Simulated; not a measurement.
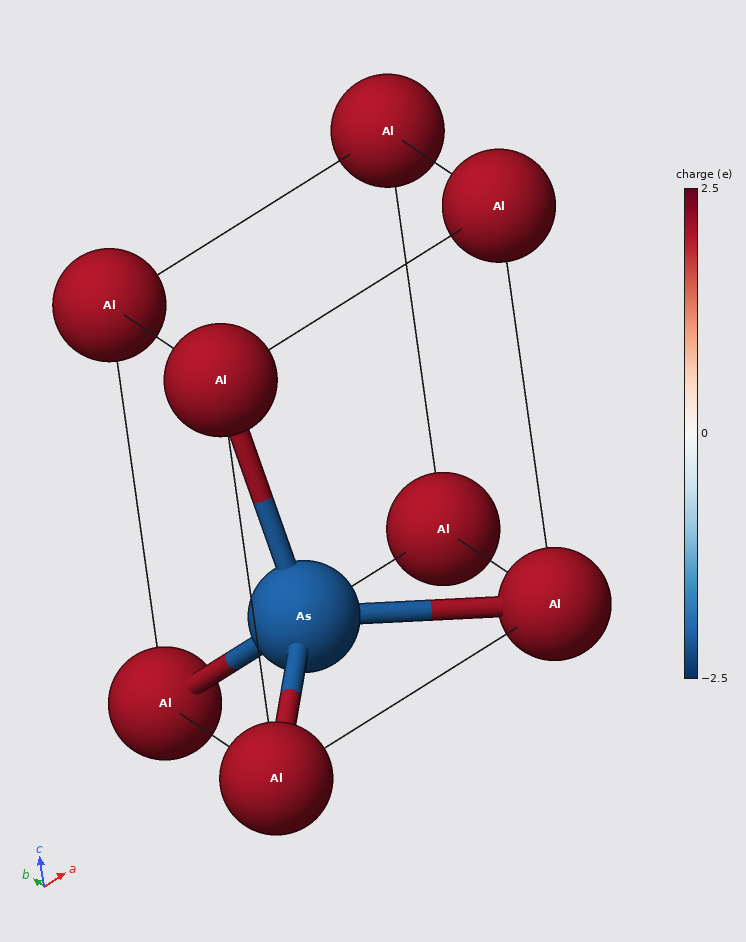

A ball-and-stick rendering, viewed slightly off an axis. The edges of the simulation cell are marked. The atoms of this AlAs cell are coloured by their Bader charge.

Electronic-structure method: unnamed code, DFT, PAW plane waves, PBE. Parameters: an energy cutoff of 420 eV, an 8×8×8 sampling of the Brillouin zone, tetrahedron occupations, no spin polarisation.

Q: Describe the charge distribution among the elements.

A: Most positive: Al; most negative: As. Charges: about Al +2.0 e; As -2.0 e.

The structure is a generated cell, made by putting these elements into a known structure type (the compound may or may not exist in this form); no relaxation was done. It was run through an electronic-structure code as a DFT input.

The run behind this (2 atoms in its input) took 18 s of wall time on one thread (processor not recorded). The program was a development build.
